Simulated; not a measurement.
**Two runs on C**

System: C (R-3m, 2 atoms in the cell).
Method of the first run: DFT, r2SCAN, plane waves, PAW, no spin polarisation.

The structure was built on a prototype by a generator. The geometry comes from this level: r2SCAN (a point of a series of strains). Text and figures count atoms from 1; the logs count them from 0 in places.

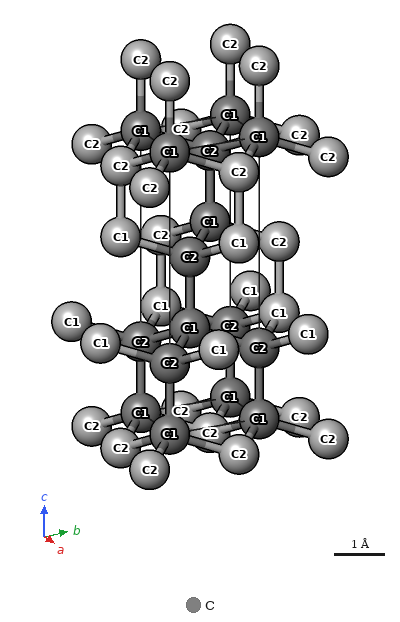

**Figure 1.** The structure (ball-and-stick view of the cell 3 times as large as that of the calculation, set on its symmetry axes, seen slightly off an axis; neighbours outside the cell are drawn fainter; atoms are numbered from 1 in the order of the input). Near neighbours in the crystal (not all of them lie inside the picture): C has 4 C at 1.47 to 1.53 Å.

**Input file, the first run**
```yaml
crystal:
  lattice:
    - [-0.060168196, 1.7199559465, 1.7199559465]
    - [1.7199559465, -0.060168196, 1.7199559465]
    - [1.7199559465, 1.7199559465, -0.060168196]
  atoms:
    - { symbol: C, position: [-0.0008463534, -0.0008463534, -0.0008463534] }
    - { symbol: C, position: [0.2508463534, 0.2508463534, 0.2508463534] }
kpoints:
  mp_grid: { grid: [12, 12, 12] }
  band_path:
    path:
      - [0.0, 0.0, 0.0]
      - [0.5, 0.0, 0.5]
      - [0.625, 0.25, 0.625]
      - [0.375, 0.375, 0.75]
      - [0.5, 0.5, 0.5]
      - [0.5, 0.25, 0.75]
      - [0.35, 0.0, 0.35]
    npoints: 1
hamiltonian:
  xc: r2scan
scf:
  occupations: { method: fixed }
  n_extra_bands: 4
output:
  forces: true
  stress: true
  eigenvalues: true
```

Launched with:
```bash
dft run input.yaml --threads 4 --pin off --max-ram 3686MiB --backend cpu --events-out ev --progress --plain --runs-dir out
```

Hardware: 4 threads of an x86-64 CPU, shared host.

**Output, shortened to warnings, some set-up lines, iterations and results (the first run)**
```
Basis set: ecut = 500 eV, 271 PW (Γ), exchange–correlation on 72×72×72 points (64 copies of the dense FFT grid, shifted against one another)
Symmetry: 12 space group operations
k-points: 189 of 1728
Initial density: superposition of atomic densities (neutral atoms: chi_scale 0, normalization atom), corrected by the library's trained network
[...]
SCF iter   1: F=—  HF=-502.926394 eV  |F-HF|=—  |Δ(HF+E_count)|=         —  Δρ=9.48e-3  dr2=2.92e-3  dr2_τ=4.52e-1  ethr=1.77e-3  ⟨swp⟩=4.3  Hψ=9282  notcnv=0  defer=274
SCF iter   2: F=—  HF=-502.987153 eV  |F-HF|=—  |Δ(HF+E_count)|=   6.08e-2  Δρ=5.87e-3  dr2=1.04e-3  dr2_τ=6.85e-5  ethr=3.65e-5  ⟨swp⟩=2.7  Hψ=4361  notcnv=0  defer=371
SCF iter   3: F=—  HF=-502.987185 eV  |F-HF|=—  |Δ(HF+E_count)|=   3.26e-5  Δρ=1.34e-3  dr2=5.79e-5  dr2_τ=1.28e-5  ethr=1.30e-5  ⟨swp⟩=3.0  Hψ=2590  notcnv=0  defer=373
SCF iter   4: F=—  HF=-502.987204 eV  |F-HF|=—  |Δ(HF+E_count)|=   1.92e-5  Δρ=2.06e-4  dr2=1.28e-6  dr2_τ=1.18e-7  ethr=7.24e-7  ⟨swp⟩=2.0  Hψ=2163  notcnv=0  defer=57
SCF iter   5: F=-502.987206 eV  HF=-502.987206 eV  |F-HF|=3.06e-8  |Δ(HF+E_count)|=   1.12e-6  Δρ=4.05e-5  dr2=5.22e-8  dr2_τ=7.03e-9  ethr=1.60e-8  ⟨swp⟩=2.0  Hψ=2254  …
SCF iter   6: F=-502.987206 eV  HF=-502.987206 eV  |F-HF|=1.19e-10  |Δ(HF+E_count)|=   3.44e-8  Δρ=2.43e-6  dr2=1.89e-10  dr2_τ=2.62e-11  ethr=6.53e-10  ⟨swp⟩=4.1  Hψ=8103  …
SCF 1 converged in 6 iterations: F = -502.987206 eV  dr2 = 1.89e-10
NSCF: frozen V_eff on 7 k-points
SCF converged after 6 iterations
Free energy (F): -502.987206 eV
Harris-Foulkes:  -502.987206 eV  (|F-HF|=1.19e-10)
Internal energy: -502.987206 eV  (E = F + TS)
E sigma→0 (E₀):  -502.987206 eV
Fermi energy:    14.480715 eV
--- Per-component energies (eV) ---
  E_band       = 35.844639
  E_kinetic    = 188.373157
  E_local      = -117.345576  (includes V_loc(G=0)·N_el)
  E_nonlocal   = 53.318921
  E_hartree    = 26.027090
  E_xc         = -96.943231
  E_vxc        = -134.025236  (∫ρ·V_xc dr)
  E_paw        = -201.803416  (= ΣΔE_a)
  E_vpaw       = -13.597650  (= ΣTr[D̂ρ^β])
  E_aug_tail   = 0.000009  (compensation charges beyond the density's cutoff)
  E_vtau       = 7.066864  (kinetic-family band-sum trace: ∫τ·v_τ [+ j·A + Jᵃ·Aᵃ] dr)
  E_ewald      = -354.564612
  E_core_change = -0.049547  (= ΣΔE_core)
  E_smearing   = -0.000000  (= −TS)
  E_closure    = 0.000000  (closes the sum)
  Σ components = -502.987206   (vs F -502.987206, Δ=0.00e0)
--- Forces (eV/Å), atoms counted from 1 ---
  atom   1  C     -0.00177711    -0.00177711    -0.00177711
  atom   2  C      0.00177711     0.00177711     0.00177711
  max |Σ_I F_I| component: 3.71e-17 eV/Å
--- Stress (GPa, compression-positive) ---
       27.091454      23.067705      23.067705
       23.067705      27.091454      23.067705
       23.067705      23.067705      27.091454
  P = ⅓ Tr σ = 27.0915 GPa (270.915 kbar)
```

The input of the second run differs as follows (lines with − go, lines with + come):
```diff
-  xc: r2scan
+  xc: pbe
-  occupations: { method: fixed }
+  occupations: { method: fermi_dirac, width: 0.02 }
```

How does the second run compare with the first run?

The total energies belong to different methods, so their difference says nothing on which is more stable or more accurate. The gap on the mesh goes from 4.19 to 3.96 eV. The pressure goes from 27.09 to 31.10 GPa. The largest force goes from 0.003 to 0.080 eV/Å. The functional changes from r2SCAN to PBE. The number of SCF iterations is the same. The default cutoff goes from 500 to 420 eV with the change. The plane waves at Γ go from 271 to 205.

**Output, shortened to warnings, some set-up lines, iterations and results (the second run)**
```
Basis set: ecut = 420 eV, 205 PW (Γ), exchange–correlation on 36×36×36 points (8 copies of the dense FFT grid, shifted against one another)
Symmetry: 12 space group operations
k-points: 189 of 1728
Initial density: superposition of atomic densities (neutral atoms: chi_scale 0, normalization atom), corrected by the library's trained network
[...]
SCF iter   1: F=—  HF=-501.477679 eV  |F-HF|=—  |Δ(HF+E_count)|=         —  Δρ=3.07e-3  dr2=3.64e-4  ethr=1.77e-3  ⟨swp⟩=5.3  Hψ=10076  notcnv=0
SCF iter   2: F=—  HF=-501.477844 eV  |F-HF|=—  |Δ(HF+E_count)|=   1.65e-4  Δρ=1.36e-3  dr2=5.04e-5  ethr=4.55e-6  ⟨swp⟩=2.7  Hψ=4012  notcnv=0
SCF iter   3: F=—  HF=-501.477939 eV  |F-HF|=—  |Δ(HF+E_count)|=   9.44e-5  Δρ=2.30e-4  dr2=1.25e-6  ethr=6.30e-7  ⟨swp⟩=2.5  Hψ=2327  notcnv=0
SCF iter   4: F=-501.477942 eV  HF=-501.477942 eV  |F-HF|=6.57e-9  |Δ(HF+E_count)|=   3.24e-6  Δρ=1.23e-5  dr2=6.93e-9  ethr=1.56e-8  ⟨swp⟩=2.3  Hψ=2189  notcnv=0
SCF iter   5: F=-501.477942 eV  HF=-501.477942 eV  |F-HF|=1.04e-10  |Δ(HF+E_count)|=   7.92e-9  Δρ=9.24e-7  dr2=3.28e-11  ethr=8.67e-11  ⟨swp⟩=2.2  Hψ=2228  notcnv=0
SCF iter   6: F=-501.477942 eV  HF=-501.477942 eV  |F-HF|=5.68e-13  |Δ(HF+E_count)|=  1.18e-10  Δρ=1.16e-7  dr2=9.04e-13  ethr=1.00e-12  ⟨swp⟩=1.0  Hψ=4445  notcnv=0
SCF 1 converged in 6 iterations: F = -501.477942 eV  dr2 = 9.04e-13
NSCF: frozen V_eff on 7 k-points
SCF converged after 6 iterations
Free energy (F): -501.477942 eV
Harris-Foulkes:  -501.477942 eV  (|F-HF|=5.68e-13)
Internal energy: -501.477942 eV  (E = F + TS)
E sigma→0 (E₀):  -501.477942 eV
Fermi energy:    16.470018 eV
--- Per-component energies (eV) ---
  E_band       = 40.346214
  E_kinetic    = 188.682620
  E_local      = -118.483922  (includes V_loc(G=0)·N_el)
  E_nonlocal   = 54.100448
  E_hartree    = 26.079371
  E_xc         = -98.482199
  E_vxc        = -122.336214  (∫ρ·V_xc dr)
  E_paw        = -198.809663  (= ΣΔE_a)
  E_vpaw       = -13.775480  (= ΣTr[D̂ρ^β])
  E_aug_tail   = 0.000015  (compensation charges beyond the density's cutoff)
  E_ewald      = -354.564612
  E_smearing   = -0.000000  (= −TS)
  E_closure    = -0.000000  (closes the sum)
  Σ components = -501.477942   (vs F -501.477942, Δ=0.00e0)
--- Forces (eV/Å), atoms counted from 1 ---
  atom   1  C     -0.04591335    -0.04591335    -0.04591335
  atom   2  C      0.04591335     0.04591335     0.04591335
  max |Σ_I F_I| component: 3.47e-17 eV/Å
--- Stress (GPa, compression-positive) ---
       31.101268      22.442570      22.442570
       22.442570      31.101268      22.442570
       22.442570      22.442570      31.101268
  P = ⅓ Tr σ = 31.1013 GPa (311.013 kbar)
```

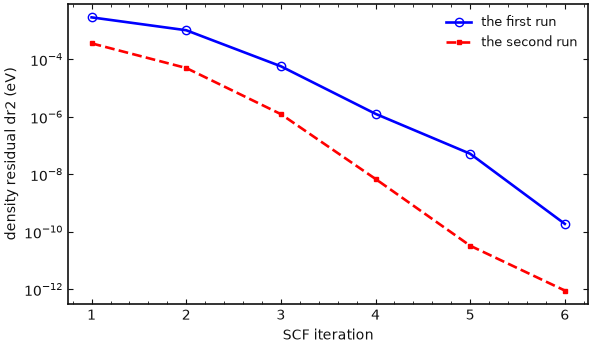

**Figure 2.** Convergence of the two runs: density residual dr2 against the SCF iteration. The first run takes 6 iterations in all, and the second run takes 6.

**The two runs side by side**

| quantity | the first run | the second run |
| --- | --- | --- |
| outcome | converged | converged |
| free energy per atom (eV) | −251.4936 | −250.7390 |
| gap on the mesh (eV) | 4.19 | 3.96 |
| pressure (GPa) | 27.09 | 31.10 |
| largest force (eV/Å) | 0.003 | 0.080 |
| SCF iterations | 6 | 6 |
| irreducible k-points | 189 | 189 |
| plane waves at Γ | 271 | 205 |

For the first run: The cell is under a pressure of 27 GPa at this level, so it is not at its volume of zero pressure. For the second run: The cell is under a pressure of 31 GPa at this level, so it is not at its volume of zero pressure.

Wall time of the runs with 2 atoms in the input: PBE single point, 0.31 s; r2SCAN single point, 0.52 s. They ran on 4 threads (processor not recorded). Each time covers all that its run computed. The program was a development build.
